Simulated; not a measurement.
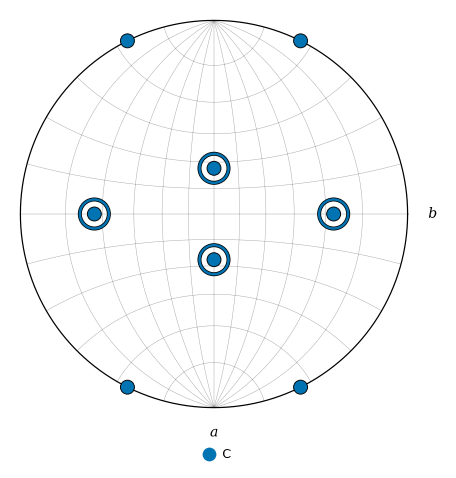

Crystal: C, the input geometry of an electronic-structure calculation (not necessarily at equilibrium); the starting structure was generated, so it need not be a known form of this composition. Directions from one carbon atom at (0, 0, 0) to its bonded neighbours, in stereographic projection down c (filled: above the plane of the page or in it, open: below). All values are computed from the atomic coordinates in the standard setting (tolerance 0.002 Å).

Neighbours are counted up to 2.32 Å for C.

```yaml
crystal:
  lattice:
    - [4.02781, 0.00000, 0.00000]
    - [0.00000, 4.02781, 0.00000]
    - [0.00000, 0.00000, 4.02781]
  atoms:
    - { symbol: C, position: [0.00000, 0.00000, 0.00000] }
    - { symbol: C, position: [0.50000, 0.50000, 0.50000] }
    - { symbol: C, position: [0.25000, 0.00000, 0.50000] }
    - { symbol: C, position: [0.75000, 0.00000, 0.50000] }
    - { symbol: C, position: [0.50000, 0.25000, 0.00000] }
    - { symbol: C, position: [0.50000, 0.75000, 0.00000] }
    - { symbol: C, position: [0.00000, 0.50000, 0.25000] }
    - { symbol: C, position: [0.00000, 0.50000, 0.75000] }
```

> How many neighbours are there, and at what angles?

12: 12 C at 2.25 Å. Angles between bonds: 53° (6×), 66° (24×), 114° (24×), 127° (6×), 180° (6×).

> What is the site's symmetry in the crystal?

Point group m-3 (Th), order 24: four threefold axes, three twofold axes, three mirror planes, an inversion centre. In Pm-3n, No. 223 this is Wyckoff position 2a.

Cost: the run behind this (8 atoms in its input) took 0.74 s of wall time on 4 threads of Arm Neoverse V1, with a peak memory of 0.34 GiB. Launch command: `dft run input.yaml --threads 4 --pin off --max-ram 8192MiB --backend cpu --events-out ev --progress --plain --runs-dir out`. The host was shared, and the program was a development build.
